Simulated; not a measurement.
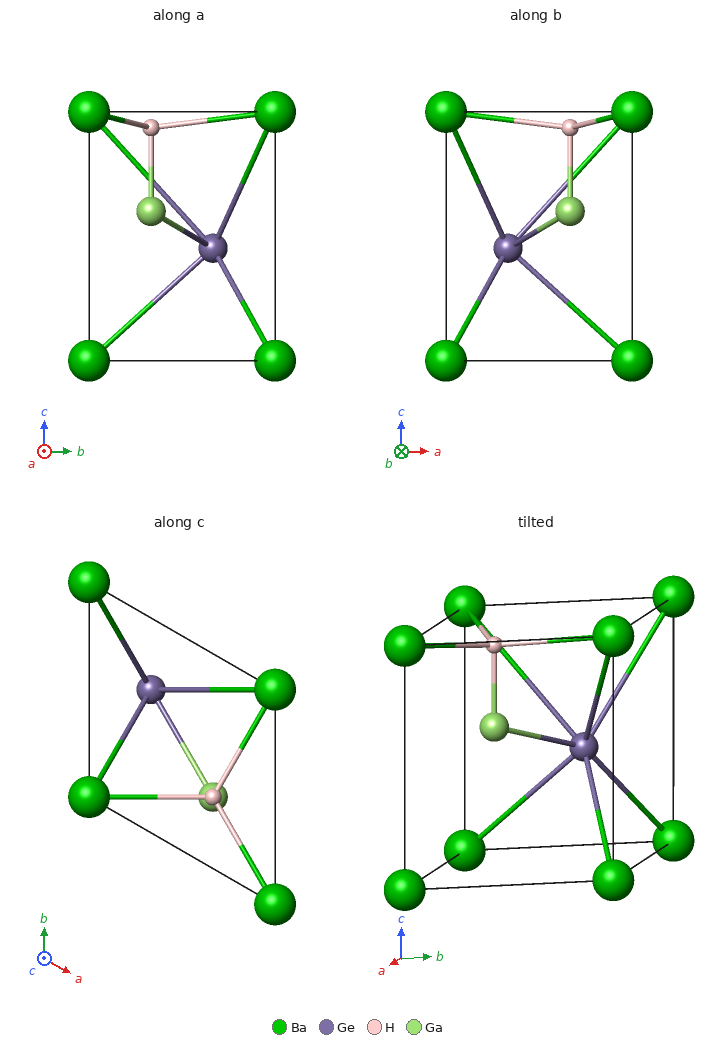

We look at a ball-and-stick model of the crystal along the a axis, along the b axis, along the c axis and slightly off an axis. The lines enclose the conventional unit cell; boundary atoms appear with their images.

Lattice parameters: a = 4.4000 Å, b = 4.4000 Å, c = 5.0952 Å, α = 90.000°, β = 90.000°, γ = 120.000°.

Reconstruct the structure as a CIF in P1 with every atom of the cell, with free fractional coordinates to two decimals.

Answer.
```cif
data_structure
_symmetry_space_group_name_H-M 'P 1'
_symmetry_Int_Tables_number 1
_cell_length_a 4.4000
_cell_length_b 4.4000
_cell_length_c 5.0952
_cell_angle_alpha 90.000
_cell_angle_beta 90.000
_cell_angle_gamma 120.000
_cell_volume 85.43
loop_
_atom_site_label
_atom_site_type_symbol
_atom_site_fract_x
_atom_site_fract_y
_atom_site_fract_z
_atom_site_occupancy
Ba1 Ba 0.00 0.00 0.00 1
Ge1 Ge 0.3333 0.6667 0.45 1
H1 H 0.6667 0.3333 0.94 1
Ga1 Ga 0.6667 0.3333 0.60 1
```

The geometry is that of a generated cell, made by putting these elements into a known structure type (the compound may or may not exist in this form), without relaxation. It was the input of a calculation with the program.

At this level of theory the cell isn't at rest (force components up to 1.0 eV/Å), so its distances can differ from those at equilibrium, the more so the softer the solid.

The run behind this (4 atoms in its input) took 40 s of wall time on one thread (processor not recorded). The program was a development build.
